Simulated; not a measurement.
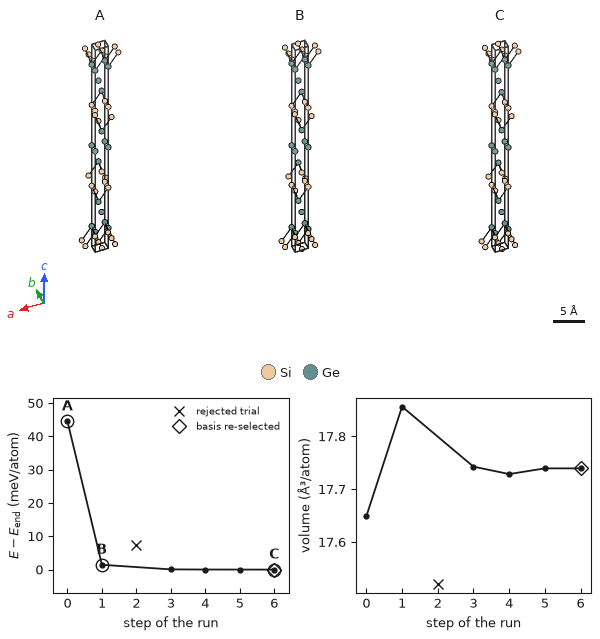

Frames of a relaxation of solid Si2Ge3 (a generated structure, set up in R-3m), marked on the history of the run. Style: ball-and-stick. Shown: the conventional cell (3 times the calculation's cell), from a free direction. Lengths and directions refer to the drawn axes.

Method: DFT PBE, scalar-relativistic, plane waves, PAW. (plane-wave cutoff 420 eV; k-point mesh 12 × 12 × 12; occupations gaussian; smearing width 0.1 eV; no spin polarisation; cell and atoms relaxed; force threshold 0.01 eV/Å; at most 80 steps)

> What happens along the run?

The largest moves relative to the cell, 0.21 Å, are those of Ge atoms. Largest moves by element: Ge 0.21 Å, Si 0.18 Å. The volume changes by +0.5 %, with a = b 2.922 → 2.932 Å (+0.3 %), c 35.792 → 35.739 Å (−0.1 %). Near-neighbour distances that change, for instance: Ge–Si 2.922 → 2.898 Å. The space group stays R-3m (No. 166). Over 4 accepted moves (6 points after the start) the energy falls by 44.5 meV per atom. Largest force component: 0.45 eV/Å at the start, 0.0014 eV/Å at the end. The pressure goes from 0.59 to −0.02 GPa. The line search rejected the trial step at point 2 of the run, counted from 0. At 1 point the geometry stayed and the basis and grid were re-selected for the new cell (energy shift of less than 0.05 meV per atom at most each time). Energy changes below include the shifts from bases selected anew. From step 0 to 1: Ge atoms move most (0.19 Å), volume +1.2 %, energy −43.0 meV per atom. From step 1 to 6: Si atoms move most (0.03 Å), volume −0.7 %, energy −1.5 meV per atom.

```json
{"step": "0", "E − E(0), meV/atom": "0.00", "largest force component, eV/Å": "0.4457", "pressure, GPa": "0.59", "volume, Å³/atom": "17.649", "note": ""}
{"step": "1", "E − E(0), meV/atom": "-43.04", "largest force component, eV/Å": "0.1876", "pressure, GPa": "-0.62", "volume, Å³/atom": "17.856", "note": ""}
{"step": "2", "E − E(0), meV/atom": "-37.09", "largest force component, eV/Å": "0.5474", "pressure, GPa": "1.45", "volume, Å³/atom": "17.520", "note": "rejected"}
{"step": "3", "E − E(0), meV/atom": "-44.43", "largest force component, eV/Å": "0.0432", "pressure, GPa": "-0.07", "volume, Å³/atom": "17.743", "note": ""}
{"step": "4", "E − E(0), meV/atom": "-44.47", "largest force component, eV/Å": "0.0038", "pressure, GPa": "0.03", "volume, Å³/atom": "17.729", "note": ""}
{"step": "5", "E − E(0), meV/atom": "-44.48", "largest force component, eV/Å": "0.0014", "pressure, GPa": "-0.02", "volume, Å³/atom": "17.740", "note": ""}
{"step": "6", "E − E(0), meV/atom": "-44.49", "largest force component, eV/Å": "0.0014", "pressure, GPa": "-0.02", "volume, Å³/atom": "17.740", "note": "same geometry, new basis"}
```

Time and hardware: the PBE cell relaxation behind this (5 atoms in its input) took 4.2 min on one thread of Intel Xeon at 2.7 GHz, with a peak memory of 0.71 GiB. The command was `dft run input.yaml --threads 1 --pin off --max-ram 2560MiB --backend cpu --events-out ev --progress --plain --runs-dir out`. The host was shared, and the program was a development build.
